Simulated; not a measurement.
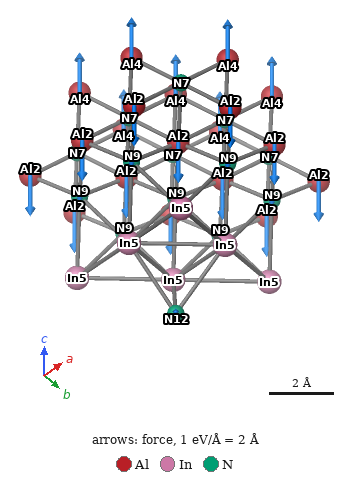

Starting geometry of a crystal of Al2InN3 (built on the MAX phase (312)_194 type) (coarse preliminary run) with the computed forces as blue arrows. Style: ball-and-stick. Shown: the atoms within 5.0 Å of the atom that moves most (axes of the cell of the calculation), from a free direction.

Case: MAX phase (312) type (P6_3/mmc, No. 194).

All numbers below come from an electronic-structure code, DFT PBE, scalar-relativistic, plane waves, PAW. Settings: plane-wave cutoff 420 eV; k-point mesh 6 × 6 × 1; occupations gaussian; smearing width 0.1 eV; no spin polarisation; cell and atoms relaxed; force threshold 0.04 eV/Å; at most 70 steps.

Is this structure relaxed? If not, where do the atoms go?

Answer. It isn't relaxed: the largest force vector, on Al atoms, is 0.71 eV/Å. The final displacements follow the starting forces only in part (cosine between the two patterns 0.43). After 8 accepted moves (10 points after the start) the energy has fallen by 4.048 eV per cell of the calculation. Largest force component: 0.71 eV/Å at the start, 0.0012 eV/Å at the end. The pressure goes from −17.10 to −0.01 GPa. The SCF was repeated twice at an unchanged geometry on a basis and grid sized afresh for the cell, which shifted the energy by 25.0 meV per cell of the calculation at most. The largest moves relative to the cell, 0.23 Å, are those of N9, N10, N11 and N12. N9 goes along −c. By element the largest moves are N 0.23 Å, Al 0.08 Å. In stays in place. The volume changes by −15.5 %, with a = b 3.048 → 3.015 Å (−1.1 %), c 17.572 → 15.174 Å (−13.6 %). Some distances before and after: In5–N12 2.679 → 2.307 Å, Al2–N7 2.167 → 2.098 Å, In5–In5 3.048 → 3.015 Å, Al2–N9 2.079 → 2.063 Å. Bond angles that change, for instance: Al2–N7–Al2 89.4° → 91.9°, N7–Al2–N7 89.4° → 91.9°, Al2–N7–Al4 90.6° → 88.1°. The space group stays P6_3/mmc (No. 194).

Time and hardware: the PBE cell relaxation behind this (12 atoms in its input) took 49 s on one thread of Intel Xeon Platinum 8488C (Sapphire Rapids), with a peak memory of 0.47 GiB. Launch command: `dft run input.yaml --threads 1 --pin off --max-ram 2560MiB --backend cpu --events-out ev --progress --plain --runs-dir out`. The host was shared, and the program was a development build.
